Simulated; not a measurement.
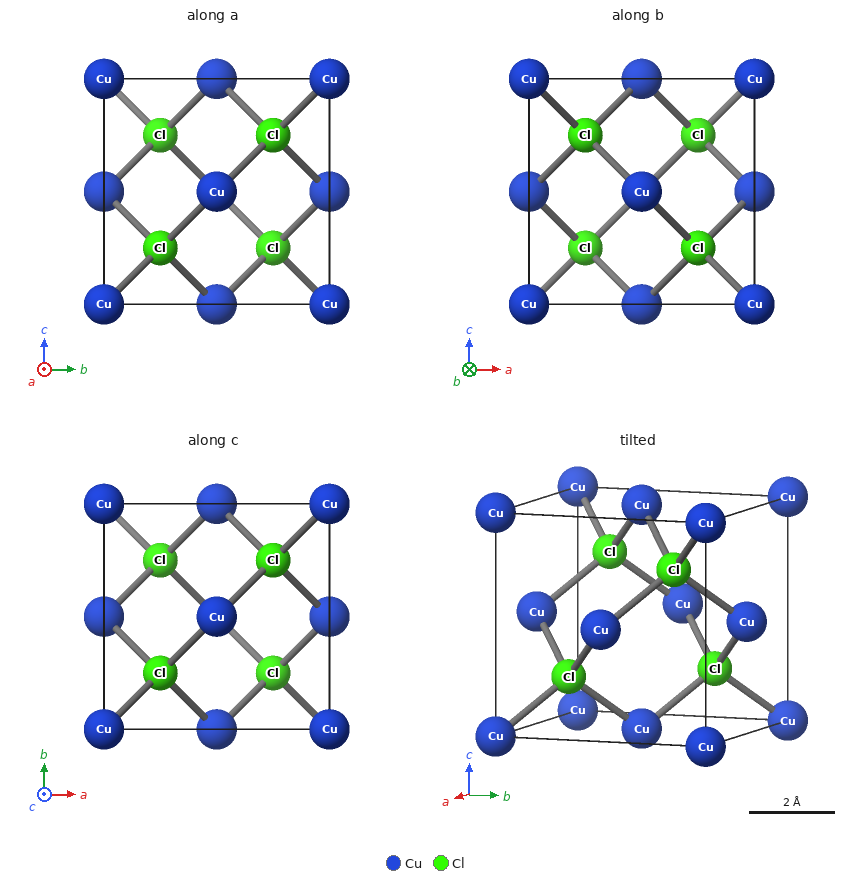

Structure drawing (ball-and-stick), viewed along the a axis, along the b axis, along the c axis and slightly off an axis. The edges of the conventional unit cell are marked.

Lattice parameters: a = 5.351 Å, b = 5.351 Å, c = 5.351 Å, α = 90.00°, β = 90.00°, γ = 90.00°. Put a along x and b in the xy plane.

> Put the structure into a POSCAR file.

```
Cu Cl
1.0
     5.351    0.000    0.000
     0.000    5.351    0.000
     0.000    0.000    5.351
Cu Cl
4 4
Direct
  0.0000 0.0000 0.0000
  0.0000 0.5000 0.5000
  0.5000 0.0000 0.5000
  0.5000 0.5000 0.0000
  0.2500 0.2500 0.7500
  0.2500 0.7500 0.2500
  0.7500 0.2500 0.2500
  0.7500 0.7500 0.7500
```

The structure comes from a structure type filled with these elements by a generator (whether the compound takes this form wasn't checked). The cell was then strained or its atoms displaced on purpose. It went into a calculation with the program.

The run behind this (2 atoms in its input) took 29 s of wall time on one thread of Intel Xeon Platinum 8259CL (Skylake/Cascade Lake). The host was shared with other jobs. The program was a development build.
